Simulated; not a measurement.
```xyz
48
Lattice="5.8052 -5.8052 0.0000 -5.8052 0.0000 -5.8052 11.6104 11.6104 -11.6104" Properties=species:S:1:pos:R:3 pbc="T T T"
In    8.6989    2.8937  -11.6113
In   14.5041    8.6989  -11.6112
In    2.8938    2.8937   -5.8061
Ga   11.6171    5.8119  -11.6171
Ga    0.0066    0.0067   -5.8119
Ga    5.8118    5.8118   -5.8118
In   11.6112    8.6989  -14.5041
In   11.6112    2.8937   -8.6989
In    0.0009    2.8937   -8.6989
Ga    8.7081    5.8065  -14.5133
Ga    8.7081    0.0012   -8.7080
Ga    2.9029    0.0013   -2.9029
As   10.2238    4.4185  -10.2237
As   -1.3866   -1.3866   -4.4186
As    4.4186    4.4186   -4.4186
As    7.2011    7.2011  -15.9076
As    7.2011    1.3959  -10.1025
As    1.3958    1.3958   -4.2972
As    7.2555    4.4731  -13.0607
As    7.2555   -1.3320   -7.2556
As    1.4504   -1.3320   -1.4504
As   10.1024    7.2011  -13.0063
As   10.1026    1.3959   -7.2011
As   -1.5080    1.3958   -7.2010
In   14.5041    5.8060  -14.5041
In    2.8938    0.0009   -8.6989
In    8.6989    5.8061   -8.6989
Ga    5.8065    8.7081  -14.5133
Ga    5.8065    2.9028   -8.7080
Ga    5.8065   -2.9023   -2.9029
Ga    5.8015    5.8015  -11.6067
Ga   11.6067   11.6067  -11.6067
Ga    5.8016   -0.0037   -5.8015
Ga    8.7081    8.7081  -11.6117
Ga    2.9029   -2.9023   -5.8065
Ga    8.7081    2.9028   -5.8064
As    4.4731    7.2555  -13.0607
As    4.4731    1.4504   -7.2556
As    4.4733   -4.3548   -1.4504
As    7.2011   10.1024  -13.0063
As    1.3958   -1.5080   -7.2010
As    7.2011    4.2973   -7.2011
As    7.2555    7.2555  -10.2783
As    1.4504   -4.3548   -4.4732
As    7.2555    1.4504   -4.4732
As    4.3515    4.3515  -10.1567
As   10.1568   10.1568  -10.1568
As    4.3516   -1.4537   -4.3515
```

Space group R3m; a generated structure, not necessarily the stable one.

All numbers below come from DFT HSE06, scalar-relativistic, plane waves, PAW.

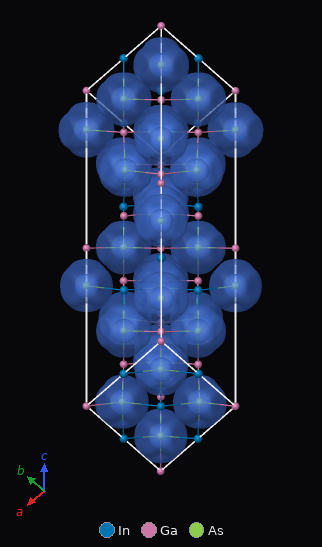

In₃Ga₅As₈. Isosurface of the electron localisation function at 0.55 (blue), seen at an oblique angle. Core shells and regions of very low density are left out. Sticks mark near contacts.

In a PAW calculation such maps are meaningful between the atoms, not at the nuclei.

What do the ELF domains correspond to?

Answer. The ELF exceeds this value in 24 regions on As in which the atom's valence shell and bonds are merged, counted in one cell of 48 atoms. Regions shared between cells count once. Along the contacts the grid gives the following. Ga–As (2.41 Å): the ELF peaks at about 0.80 between the atoms; localised, covalent bonding. In–As (2.56 Å): the ELF peaks at about 0.75 between the atoms, as expected for a covalent bond.

Does the calculation make it a metal, or give it a gap?

Answer. It is gapped, with a Kohn–Sham gap of 0.69 eV on the k-point mesh, an upper bound to the gap of this method.

Cost: the HSE06 single point behind this (16 atoms in its input) took 69 s of wall time on 16 threads of Arm Neoverse V2, with a peak memory of 6.5 GiB. Command: `dft run input.yaml --threads 16 --pin off --max-ram 49152MiB --backend cpu --events-out ev --progress --plain --runs-dir out`. The host was shared, so the time is rough. The program was a development build.
